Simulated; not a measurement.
Structure of CdHg:

```cif
data_structure
_symmetry_space_group_name_H-M 'P4/mmm'
_symmetry_Int_Tables_number 123
_cell_length_a 3.2285
_cell_length_b 3.2285
_cell_length_c 4.1647
_cell_angle_alpha 90.000
_cell_angle_beta 90.000
_cell_angle_gamma 90.000
_cell_volume 43.41
loop_
_atom_site_label
_atom_site_type_symbol
_atom_site_symmetry_multiplicity
_atom_site_Wyckoff_symbol
_atom_site_fract_x
_atom_site_fract_y
_atom_site_fract_z
_atom_site_occupancy
Cd1 Cd 1 d 0.50000 0.50000 0.50000 1
Hg1 Hg 1 a 0.00000 0.00000 0.00000 1
```

Structure used: the end point of a relaxation with DFT PBEsol, scalar-relativistic, plane waves, PAW; the starting structure was generated, so it need not be a known form of this composition.

**Which powder rings are expected with 300 kV electrons? List the innermost 4, leaving out those under 3 % of the strongest.**

| ring | radius | d (Å) | hkl |
| --- | --- | --- | --- |
| 1 | 3.92 nm⁻¹ | 2.55 | 101 |
| 2 | 4.38 nm⁻¹ | 2.28 | 110 |
| 3 | 4.80 nm⁻¹ | 2.08 | 002 |
| 4 | 6.19 nm⁻¹ | 1.614 | 200 |

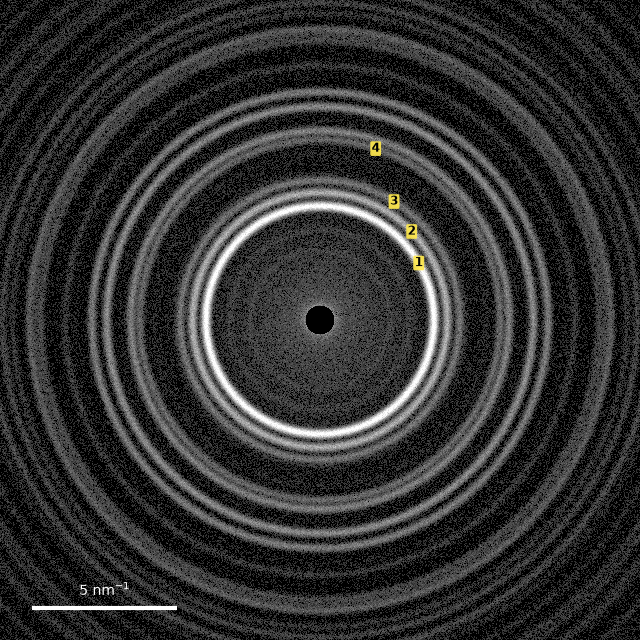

Simulated electron diffraction rings at 300 kV (λ = 0.0197 Å), scale in nm⁻¹ (radius = 1/d), for a fine-grained powder without texture. Kinematic intensities with B = 0.3 Å² for all atoms, without multiple scattering; brightness goes as intensity to the power 0.4, clipped at the top, with counting noise. Reflections closer than the ring width show as one ring. The numbers mark the rings of the table.

A run of the PBEsol cell relaxation behind this (2 atoms in its input) needed 2 min of wall time on one thread (processor not recorded). The program was a development build.
